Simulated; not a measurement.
## Electronic structure of BaMn$_{2}$Bi$_{2}$ in real space

```xyz
10
Lattice="4.4902 0.0000 0.0000 0.0000 4.4902 0.0000 0.0000 0.0000 14.6870" Properties=species:S:1:pos:R:3 pbc="T T T"
Ba    0.0000    0.0000    0.0000
Ba    2.2451    2.2451    7.3435
Mn    0.0000    2.2451    3.6717
Mn    2.2451    0.0000   11.0152
Mn    2.2451    0.0000    3.6717
Mn    0.0000    2.2451   11.0152
Bi    0.0000    0.0000    5.4224
Bi    2.2451    2.2451   12.7659
Bi    2.2451    2.2451    1.9211
Bi    0.0000    0.0000    9.2646
```

Space group I4/mmm; not relaxed (largest force 0.7 eV/Å); computed pressure about −5 GPa in this cell; spin-polarised.

The calculation used an electronic-structure code, DFT LDA, scalar-relativistic, plane waves, PAW.

The density is the valence pseudo-density of a PAW calculation; it isn't the true density close to the nuclei.

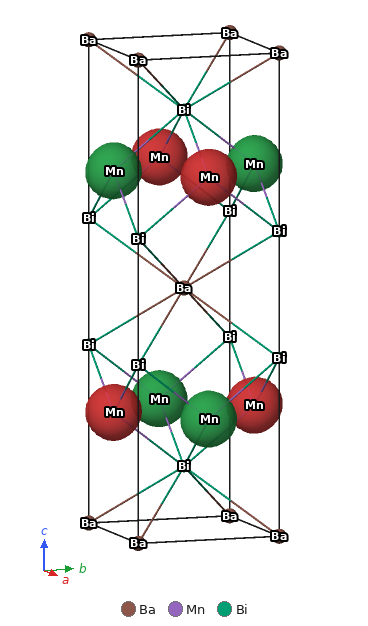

Figure 1. Isosurfaces of the magnetisation density (up minus down) at +0.3 (green) and −0.3 e/Å³ (red), seen slightly off an axis. Sticks mark near contacts.

Which atoms carry the moments, and with what signs?

The spin density sits on Mn: +3.9 μB (×2) and −3.9 μB (×2) in one cell of 10 atoms: antiferromagnetic in this solution, which needn't be the ground state, with every nearest magnetic neighbour opposed. The cell of the calculation (5 atoms) carries 0.0 μB of net spin moment.

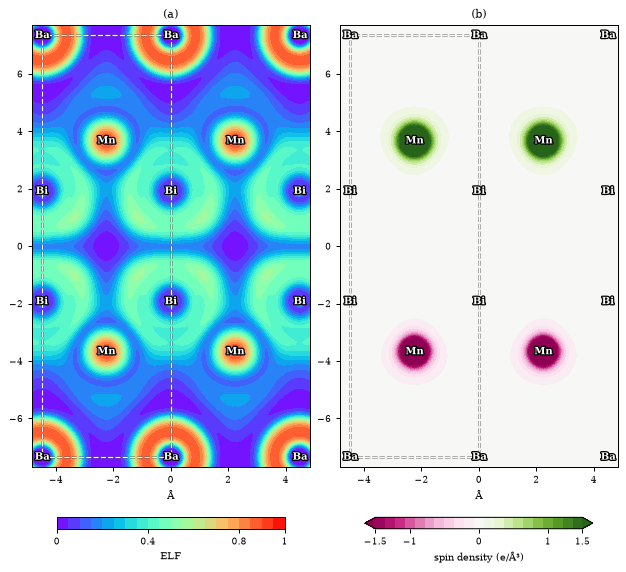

Figure 2. (a) electron localisation function; (b) spin density on the (010) plane of the cell of the magnetic structure.

What do the fields say about this system?

The section cuts through Ba, Mn and Bi sites. Mn–Bi (2.85 Å): the ELF is about 0.45 at the midpoint. The features right at Ba and Mn lie inside the PAW spheres, where the map follows smoothed inner orbitals and isn't to be read closely.

Time and hardware: the LDA single point behind this (5 atoms in its input) needed 60 s of wall time on 4 threads of Arm Neoverse V2, with a peak memory of 1.2 GiB. The command was `dft run input.yaml --threads 4 --pin off --max-ram 8192MiB --backend cpu --events-out ev --progress --plain --runs-dir out`. The host was shared with other jobs. The program was a development build.
